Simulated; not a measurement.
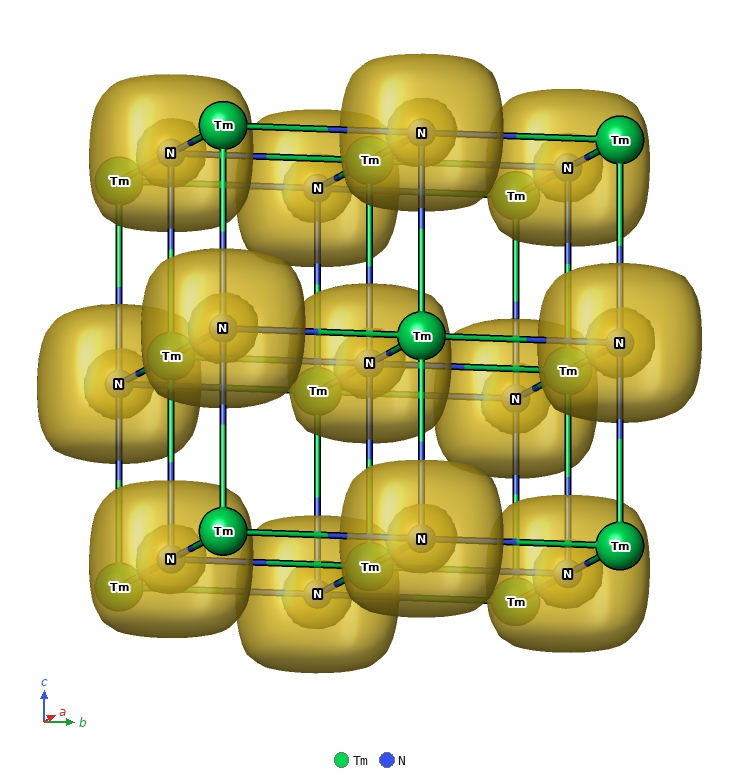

The picture shows: TmN. Isosurface of the ELF at 0.65 (yellow), seen at an oblique angle. Core shells and regions of very low density are left out. Sticks mark near contacts.

Space group Fm-3m; a structure generated by program, which may or may not match a known phase; computed without spin polarisation; no Hubbard U on the f states and no spin–orbit coupling.

All numbers below come from DFT PBE, scalar-relativistic, plane waves, PAW; 4f electrons in the core of a trivalent norm-conserving potential.

Core electrons are replaced by pseudopotentials, and the valence fields are smoothed inside the atomic spheres.

Input file:

```
crystal:
  lattice:
    - [0.0, 2.4016476576, 2.4016476576]
    - [2.4016476576, 0.0, 2.4016476576]
    - [2.4016476576, 2.4016476576, 0.0]
  atoms:
    - { symbol: Tm, position: [0.0, 0.0, 0.0] }
    - { symbol: "N", position: [0.5, 0.5, 0.5] }
basis:
  ecutwfc: 690
kpoints:
  mp_grid: { grid: [12, 12, 12] }
hamiltonian:
  xc: pbe
  pseudopotentials:
    kind: paw
    paw: { Tm: "pseudopotentials/pbe/nc/lanthanide_3plus/Tm.nc.paw" }
scf:
  occupations: { method: gaussian, width: 0.01 }
output:
  forces: true
  stress: true
  eigenvalues: true
  write_density: true
  write_potential: true
  elf: true
  volumetric_format: npy
relax:
  adjacent_minimum: "off"
  f_tol: 0.01
  max_steps: 80
  cell: { stress_tol: 0.05 }
```

Command:

```sh
dft run input.yaml --threads 1 --pin off --max-ram 2560MiB --backend cpu --events-out ev --progress --plain --runs-dir out
```

Below, planes, directions and counts refer to the conventional cell (a = 4.80 Å, b = 4.80 Å, c = 4.80 Å, α = 90.00°, β = 90.00°, γ = 90.00°).

### Where are the electrons localised?

The ELF exceeds this value in four regions wrapped around N (the valence shell of each), counted in one cell of 8 atoms. Regions shared between cells count once. Profiles from the grid: Tm–N (2.40 Å): the ELF peaks at about 0.80 in the valence shell of N, 0.7 Å from its nucleus, and drops to about 0.15 between the two atoms (no localised pair shows between them).

The PBE cell relaxation behind this (2 atoms in its input) took 22 s (wall time) on one thread of Intel Xeon at 2.5 GHz (Skylake/Cascade Lake), with a peak memory of 0.36 GiB. The host was shared, so the time is rough. The program was a development build.
